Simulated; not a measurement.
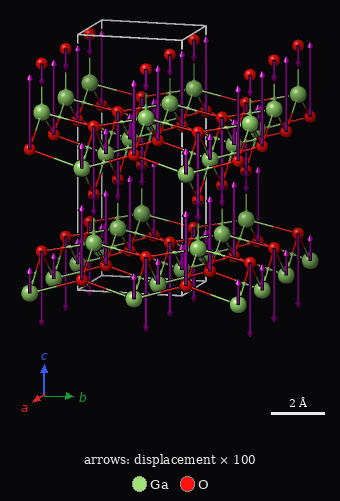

A relaxation of a crystal of Ga2O3 (a generated structure, set up in Amm2). The starting structure is drawn; purple arrows show the displacements (the part carried along by the change of the cell is left out), 100 times their true length.

The picture is a ball-and-stick view of the conventional cell (2 times the calculation's cell), repeated 3 × 2 × 1 with one cell outlined, seen slightly off an axis. Lengths and directions refer to the drawn axes.

Theory: DFT PBE, scalar-relativistic, plane waves, PAW.

Input file:
```yaml
crystal:
  lattice:
    - [3.1772293835, 0.0, 0.0]
    - [0.0, 2.0674098517, 4.9378080295]
    - [0.0, -2.0674098517, 4.9378080295]
  atoms:
    - { symbol: Ga, position: [0.0, 0.1023944778, 0.1023944778] }
    - { symbol: Ga, position: [0.5, 0.781554483, 0.781554483] }
    - { symbol: O, position: [0.0, 0.6657421049, 0.6657421049] }
    - { symbol: O, position: [0.5, 0.9727709294, 0.9727709294] }
    - { symbol: O, position: [0.5, 0.2376290606, 0.2376290606] }
basis:
  ecutwfc: 420
kpoints:
  mp_grid: { grid: [10, 8, 8] }
hamiltonian:
  xc: pbe
scf:
  occupations: { method: gaussian, width: 0.02 }
output:
  forces: true
  stress: true
  eigenvalues: true
relax:
  adjacent_minimum: "off"
  f_tol: 0.01
  max_steps: 30
  cell: { stress_tol: 0.1, fix: [volume] }
```

Command:
```bash
dft run input.yaml --threads 1 --pin off --max-ram 2560MiB --backend cpu --events-out ev --progress --plain --runs-dir out
```

Question: Which element moves most?

Answer: Oxygen: up to 0.030 Å, against 0.011 Å for gallium.

Question: Describe the change and its energy.

Answer: The largest moves relative to the cell, 0.030 Å, are those of O3 and O5. O3 goes along +c. Largest moves by element: O 0.030 Å, Ga 0.011 Å. The drawn cell changes at constant volume: a 3.177 → 3.154 Å (−0.7 %), b 4.135 → 4.182 Å (+1.1 %), c 9.876 → 9.835 Å (−0.4 %). Among the contacts that change: Ga1–O5 2.075 → 2.037 Å, Ga2–O3 1.957 → 1.927 Å, Ga2–O5 2.112 → 2.141 Å, Ga1–O3 2.160 → 2.187 Å. The space group stays Amm2 (No. 38). Over 5 accepted moves (7 points after the start) the energy falls by 2.6 meV per atom. The largest force component goes from 0.28 to 0.0019 eV/Å. The pressure goes from −10.96 to −9.24 GPa. At 2 points the geometry stayed and the basis and grid were re-selected for the new cell (energy shift of 0.1 meV per atom at most each time). Cost: 89 s on 1 thread of Intel(R) Xeon(R) 6975P-C (Granite Rapids) (shared host), peak memory 0.54 GiB.
